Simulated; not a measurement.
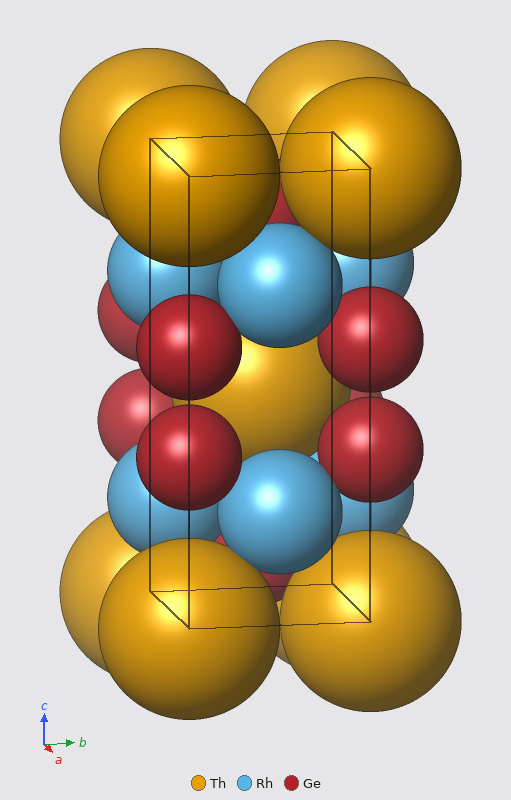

Crystal structure, space-filling style, seen slightly off an axis. The box is the conventional unit cell; atoms on or close to its faces, edges and corners are drawn wherever they repeat.

ThGe$_{2}$Rh$_{2}$, ThCr₂Si₂ type, space group I4/mmm (No. 139), a = 4.193 Å, b = 4.193 Å, c = 10.458 Å, α = 90.00°, β = 90.00°, γ = 90.00°. The model was built from a structure type known for this compound. Earlier steps of the study may have refined or changed the cell and positions. It went into a calculation with the program.

This one geometry was computed with an electronic-structure code (DFT, plane waves, PAW) at four levels of theory: PBEsol, PBE with spin-orbit coupling, r2SCAN and LDA.

> Which level gives the highest pressure at this volume, and what does that say about its equilibrium volume?

Highest: PBE with spin-orbit coupling (-0.1 GPa), which points to the largest equilibrium volume. Lowest, with the smallest volume: LDA (-9.2 GPa). Levels within 0.5 GPa of each other can't be told apart.

> How does the band gap change with the level of theory?

All levels give a metal.

> Collect the results in a table.

| level | cutoff (eV) | k-mesh of the run's cell | gap (eV) | pressure (GPa) |
| --- | --- | --- | --- | --- |
| PBEsol | 420 | 10×10×10 | metal | -5.9 |
| PBE with spin-orbit coupling | 420 | 10×10×10 | metal | -0.1 |
| r2SCAN | 500 | 10×10×10 | metal | -2.6 |
| LDA | 420 | 10×10×10 | metal | -9.2 |

Gaps are taken on the k-mesh, the band path or extra points of each run.

Wall times with 5 atoms in the input: PBEsol single point, 8.7 s; LDA single point, 8.7 s; r2SCAN single point, 24 s; PBE single point with spin-orbit coupling, 1.9 min. They ran on 4 threads of Arm Neoverse V1. Launch command: `dft run input.yaml --threads 4 --pin off --max-ram 8192MiB --backend cpu --events-out ev --progress --plain --runs-dir out`. The times give a sense of scale, and aren't a controlled comparison. The hosts were shared, and the program was a development build.
